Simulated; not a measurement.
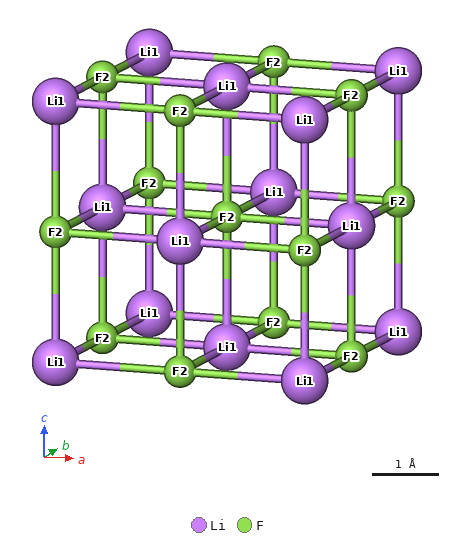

The structure (ball-and-stick view of the cell 4 times as large as that of the calculation, set on its symmetry axes, seen slightly off an axis; atoms are numbered from 1 in the order of the input).

## Single-point calculation, with input and output: LiF

The run: single-point calculation of LiF (2 atoms in the cell). Method and program: DFT PBE, scalar-relativistic, plane waves, PAW, no spin polarisation.

The structure was made by a generator, so it may or may not be a known phase. Figures and captions count atoms from 1; the log counts them from 0 in places.

### What the program printed
```
scf.n_extra_bands = 6 over 5 filled bands (N_el = 10.0): the run solves 11 bands
Engine: dft, aarch64-unknown-linux-gnu
Pseudopotentials: kind: paw
Pseudopotential: Li, paw, valence charge 3, recommended cutoff 420 eV (normal), Li.paw
Pseudopotential: F, paw, valence charge 7, recommended cutoff 420 eV (normal), F.paw
Functional definition: PBE
  parameter kappa = 0.804
  parameter beta = 0.06672455060314922
  exchange = pbe_x(kappa = kappa, mu = beta*pi^2/3)
  correlation = pbe_c(beta = beta)
Crystal: 2 atoms, lattice volume = 16.830 Å³
Basis set: ecut = 420 eV, 331 PW (Γ), exchange–correlation on 40×40×40 points (8 copies of the dense FFT grid, shifted against one another)
Bands: 11, of which v1, the nominal top of the filled ones, is band 5 counted from 1 (4 counted from 0)
Symmetry: 48 space group operations
Space group: Fm-3m (ITA 225), of the structure as read, at distance tolerance 2.6e-5 Å
k-points: 47 of 1000
Non-local potential: Li, projectors of the file, l = 0: 3, l = 1: 2, l = 2: 1
Non-local potential: F, projectors of the file, l = 0: 2, l = 1: 2, l = 2: 1
PAW form: soft (Blöchl's): semilocal exchange-correlation on the pseudo side does not see the compensation charge
PAW one-centre angular grid: Li, 110 points (default); XC on 64 Gauss nodes
PAW one-centre angular grid: F, 110 points (default); XC on 64 Gauss nodes
Initial density: superposition of atomic densities (neutral atoms: chi_scale 0, normalization atom), corrected by the library's trained network
Initial wavefunctions: pseudopotential atomic-orbital guess
Functional: x = pbe(κ = 0.804, μ = 0.2195149727645171), c = pbe(β = 0.06672455060314922)
SCF iter   1: F=—  HF=-1016.170948 eV  |F-HF|=—  |Δ(HF+E_count)|=         —  Δρ=1.20e-3  dr2=1.39e-4  ethr=1.77e-3  ⟨swp⟩=5.8  Hψ=2963  notcnv=0  defer=1
preconditioner: auto → none  [insulator: Δε(μ)=8.822 eV  Ē_g=25.949 eV  σ=0.020 eV  W_gap=1.00  n_scr=0 (ndim 8)  ℏωp=25.6 eV  f_vac=0.000  D(μ)=0.00/eV (n_scr^D=0)  ε∞_Penn≈2.0]
SCF iter   2: F=—  HF=-1016.170846 eV  |F-HF|=—  |Δ(HF+E_count)|=   1.02e-4  Δρ=1.74e-3  dr2=3.12e-4  ethr=1.39e-6  ⟨swp⟩=2.0  Hψ=1206  notcnv=0  defer=57
SCF iter   3: F=—  HF=-1016.170778 eV  |F-HF|=—  |Δ(HF+E_count)|=   6.79e-5  Δρ=7.51e-4  dr2=5.94e-5  ethr=1.39e-6  ⟨swp⟩=2.4  Hψ=614  notcnv=0  defer=57
SCF iter   4: F=—  HF=-1016.170860 eV  |F-HF|=—  |Δ(HF+E_count)|=   8.21e-5  Δρ=2.36e-4  dr2=5.72e-6  ethr=5.94e-7  ⟨swp⟩=2.2  Hψ=611  notcnv=0  defer=57
SCF iter   5: F=—  HF=-1016.170859 eV  |F-HF|=—  |Δ(HF+E_count)|=   7.49e-7  Δρ=1.19e-4  dr2=1.58e-6  ethr=5.72e-8  ⟨swp⟩=1.0  Hψ=444  notcnv=0  defer=57
SCF iter   6: F=—  HF=-1016.170859 eV  |F-HF|=—  |Δ(HF+E_count)|=   3.62e-7  Δρ=5.54e-5  dr2=3.49e-7  ethr=1.58e-8  ⟨swp⟩=1.0  Hψ=444  notcnv=0  defer=57
SCF iter   7: F=-1016.170859 eV  HF=-1016.170859 eV  |F-HF|=3.40e-8  |Δ(HF+E_count)|=   9.53e-8  Δρ=1.85e-5  dr2=3.91e-8  ethr=1.00e-9  ⟨swp⟩=7.1  Hψ=2646  notcnv=0
SCF 1 converged in 7 iterations: F = -1016.170859 eV  dr2 = 3.91e-8
  greatest PAW one-centre occupation: 1.000 electrons in one spin orbital (limit 2), on the Li atom at site 0 (counted from 0), in its partial waves of l = 0
NSCF: frozen V_eff on 86 k-points
NSCF: frozen V_eff on 120 k-points
SCF converged after 7 iterations
Free energy (F): -1016.170859 eV
Harris-Foulkes:  -1016.170859 eV  (|F-HF|=3.40e-8)
Internal energy: -1016.170859 eV  (E = F + TS)
E sigma→0 (E₀):  -1016.170859 eV
Fermi energy:    5.178353 eV
--- Per-component energies (eV) ---
  E_band       = -119.810991
  E_kinetic    = 230.226643
  E_local      = -649.489784  (includes V_loc(G=0)·N_el)
  E_nonlocal   = 40.324657
  E_hartree    = 227.903864
  E_xc         = -91.735386
  E_vxc        = -117.661995  (∫ρ·V_xc dr)
  E_paw        = -221.754274  (= ΣΔE_a)
  E_vpaw       = -79.015029  (= ΣTr[D̂ρ^β])
  E_aug_tail   = 0.002240  (compensation charges beyond the density's cutoff)
  E_ewald      = -551.648819
  E_smearing   = -0.000000  (= −TS)
  E_closure    = 0.000000  (closes the sum)
  Σ components = -1016.170859   (vs F -1016.170859, Δ=0.00e0)
--- Forces (eV/Å), atoms counted from 1 ---
  atom   1  Li    -0.00000000     0.00000000    -0.00000000
  atom   2  F      0.00000000     0.00000000    -0.00000000
  max |Σ_I F_I| component: 2.08e-29 eV/Å
--- Stress (GPa, compression-positive) ---
       -0.001288       0.000000      -0.000000
       -0.000000      -0.001288      -0.000000
       -0.000000      -0.000000      -0.001288
  P = ⅓ Tr σ = -0.0013 GPa (-0.013 kbar)
--- Band table (eV; the first three rows and the last of 47) ---
  k-point 0: bands = ["-40.1955", "-19.1250", "0.7631", "0.7631", "0.7631", "9.5935", "24.3285", "24.3285", "24.3285", "24.8174", "24.8174"]
  k-point 1: bands = ["-40.1906", "-19.0883", "0.4842", "0.7414", "0.7414", "9.8872", "21.7715", "23.1446", "23.1446", "25.7988", "25.8120"]
  k-point 2: bands = ["-40.1778", "-18.9897", "-0.1817", "0.6859", "0.6859", "10.5504", "19.3318", "21.6935", "21.6935", "26.7431", "27.1390"]
  k-point 46: bands = ["-40.1302", "-18.4936", "-1.5064", "-0.9169", "-0.0216", "15.4552", "15.8076", "17.9198", "19.7222", "25.6548", "30.1884"]
--- Löwdin populations: 2 sites ---
  site symbol       q [e]
     0     Li      2.2184
     1      F      7.7250
  spilling = 0.005662 (of n_electrons = 10.000000)
--- Bader charges: 2 sites ---
  site symbol  charge [e]  shift [e]
     0     Li      0.9045     0.0008
     1      F     -0.9045     0.0008
  estimated error of the sums over rays = 4.9e-5 e
```

### File bader_charges.tsv
```
# site	symbol	x_ang	y_ang	z_ang	partial_charge_e	electrons	volume_ang3	relative_density_drop	shared_charge_e	partial_wave_shift_e
# quadrature_error_electrons = 4.9e-5
0	Li	0.0000	0.0000	0.0000	0.90452	2.09548	2.92	-	0.90452	0.00084
1	F	2.0340	2.0340	2.0340	-0.90452	9.90452	13.91	-	-0.90452	0.00084
```

### File populations.tsv
```
# site	symbol	l	j	q
# orbitals = lowdin
# n_electrons = 10.000000
# spilling = 0.005662
0	Li	0_1S	-	1.945736
0	Li	0_2S	-	0.272627
1	F	0_2S	-	1.897211
1	F	1_2P	-	5.827803
```

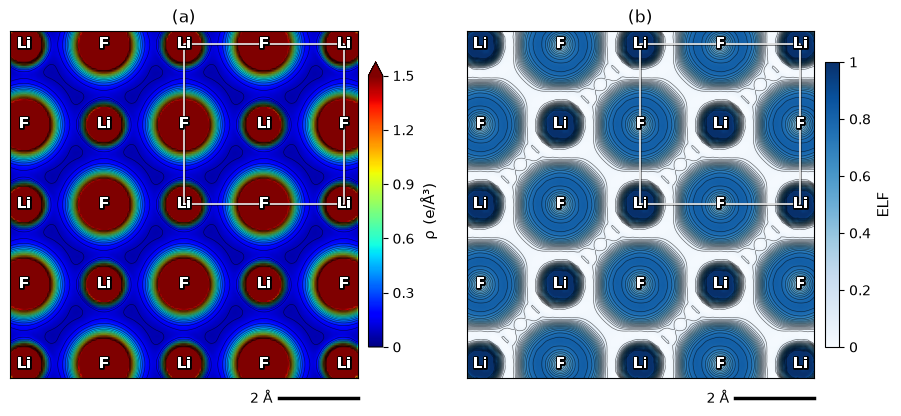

(a) valence pseudo-density; (b) ELF on the (001) plane of the conventional cell. Atoms in the plane: Li and F. Li–F (2.03 Å): ρ at the midpoint is about 0.25 e/Å³; the ELF is about 0.40 at the midpoint. Away from the nuclei the density in this plane falls to 0.06 e/Å³ at its lowest. The strong features right at Li lie inside the PAW spheres (semicore, d or f shells) and say nothing about bonding. The plotted fields are those of the smooth pseudo-waves, so they aren't physical inside the PAW spheres.

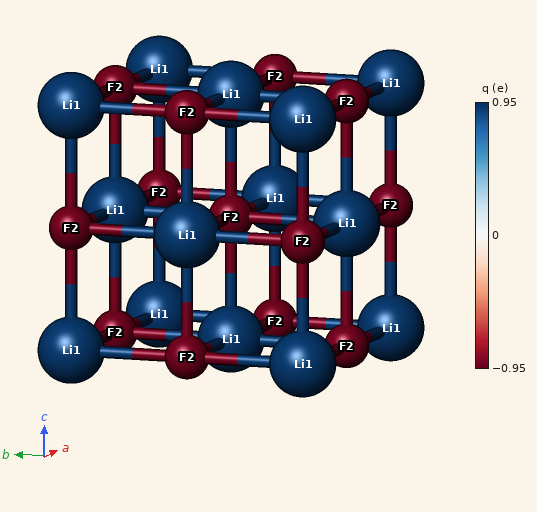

Bader charges, as the colour of each atom (ball-and-stick view of the cell 4 times as large as that of the calculation, set on its symmetry axes, seen at an oblique angle; atoms are numbered from 1 in the order of the input). By element: Li +0.90 and F −0.90 e.

This output came from the following input.

### The input
```yaml
crystal:
  lattice:
    - [0.0, 2.0340099532, 2.0340099532]
    - [2.0340099532, 0.0, 2.0340099532]
    - [2.0340099532, 2.0340099532, 0.0]
  atoms:
    - { symbol: Li, position: [0.0, 0.0, 0.0] }
    - { symbol: F, position: [0.5, 0.5, 0.5] }
basis:
  ecutwfc: 420
kpoints:
  mp_grid: { grid: [10, 10, 10] }
  band_path:
    path:
      - [[0.0, 0.0, 0.0], [0.5, 0.0, 0.5], [0.625, 0.25, 0.625]]
      - [[0.375, 0.375, 0.75], [0.0, 0.0, 0.0], [0.5, 0.5, 0.5], [0.5, 0.25, 0.75], [0.5, 0.0, 0.5]]
    npoints: 14
hamiltonian:
  xc: pbe
scf:
  occupations: { method: gaussian, width: 0.02 }
  n_extra_bands: 6
output:
  forces: true
  stress: true
  eigenvalues: true
  populations: true
  dos: { projected: true, de: 0.02, nscf_kmesh: { grid: [15, 15, 15] } }
  bader: true
  write_density: true
  write_potential: true
  elf: true
  volumetric_format: npy
```

Launch command:
```bash
dft run input.yaml --threads 1 --pin off --max-ram 2560MiB --backend cpu --events-out ev --progress --plain --runs-dir out
```

### Results in brief

- outcome: converged
- space group (tolerance 0.01 Å): Fm-3m (225)
- electrons treated: 10
- free energy: −1016.1709 eV
- Fermi energy: 5.178 eV
- gap on the k-point mesh: 8.83 eV
- gap on the band path: 8.83 eV
- pressure: 0.00 GPa
- largest force (length of the vector): under 0.001 eV/Å
- hardware: 1 thread of Arm Neoverse V2, 24 GiB of memory available, shared host
- wall time: 7.3 s
- peak memory: 0.26 GiB
